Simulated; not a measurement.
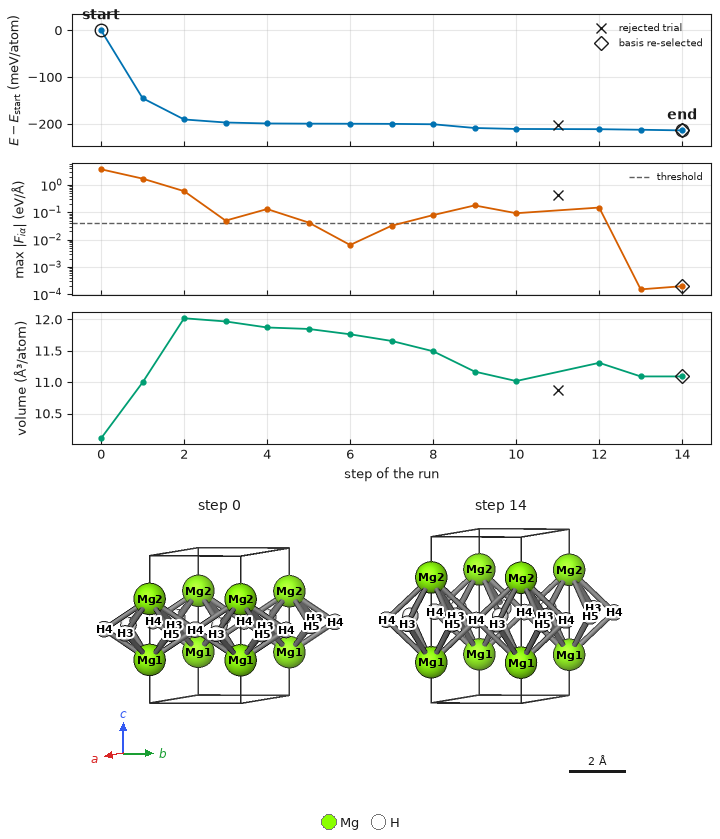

First and last geometry of a relaxation of crystalline Mg2H3 (a generated structure, set up in P6/mmm) (coarse preliminary run), with the history of the run. Style: ball-and-stick. Shown: the cell of the calculation, from a free direction.

Theory: DFT PBE, scalar-relativistic, plane waves, PAW.

The input:
```yaml
crystal:
  lattice:
    - [3.29804117, 0.0, 0.0]
    - [-1.64902059, 2.85618744, 0.0]
    - [0.0, 0.0, 5.36317461]
  atoms:
    - { symbol: Mg, position: [0.0, 0.0, 0.29299612] }
    - { symbol: Mg, position: [0.0, 0.0, 0.70700388] }
    - { symbol: H, position: [0.5, 0.0, 0.5] }
    - { symbol: H, position: [0.0, 0.5, 0.5] }
    - { symbol: H, position: [0.5, 0.5, 0.5] }
basis:
  ecutwfc: 420
kpoints:
  mp_grid: { grid: [6, 6, 4] }
hamiltonian:
  xc: pbe
scf:
  occupations: { method: gaussian, width: 0.1 }
  lower_state_search: "off"
output:
  forces: true
  stress: true
  eigenvalues: true
relax:
  adjacent_minimum: "off"
  f_tol: 0.04
  max_steps: 70
  cell: { stress_tol: 0.4 }
```

Launched with:
```bash
dft run input.yaml --threads 1 --pin off --max-ram 2048MiB --backend cpu --events-out ev --progress --plain --runs-dir out
```

What do the curves and the structures tell?

Answer. It converged. Over 12 accepted moves (14 points after the start) the energy falls by 214 meV per atom. Largest force component: 3.7 eV/Å at the start, 0.0002 eV/Å at the end. The pressure goes from 17.04 to 0.11 GPa. The line search rejected the trial step at point 11 of the run, counted from 0. The SCF was repeated once at an unchanged geometry on a basis and grid sized afresh for the cell, which shifted the energy by 1.4 meV per atom at most. The largest moves relative to the cell, 0.29 Å, are those of Mg1 and Mg2. Mg2 goes along +c. H stays in place. The volume changes by +9.8 %, with a = b 3.298 → 3.253 Å (−1.4 %), c 5.363 → 6.051 Å (+12.8 %). Near-neighbour distances that change, for instance: Mg1–Mg2 2.220 → 3.093 Å, Mg1–H3 1.988 → 2.244 Å. The space group stays P6/mmm (No. 191). Cost: 18 s on 1 thread of Arm Neoverse V1, with other jobs on the host, peak memory 0.29 GiB.
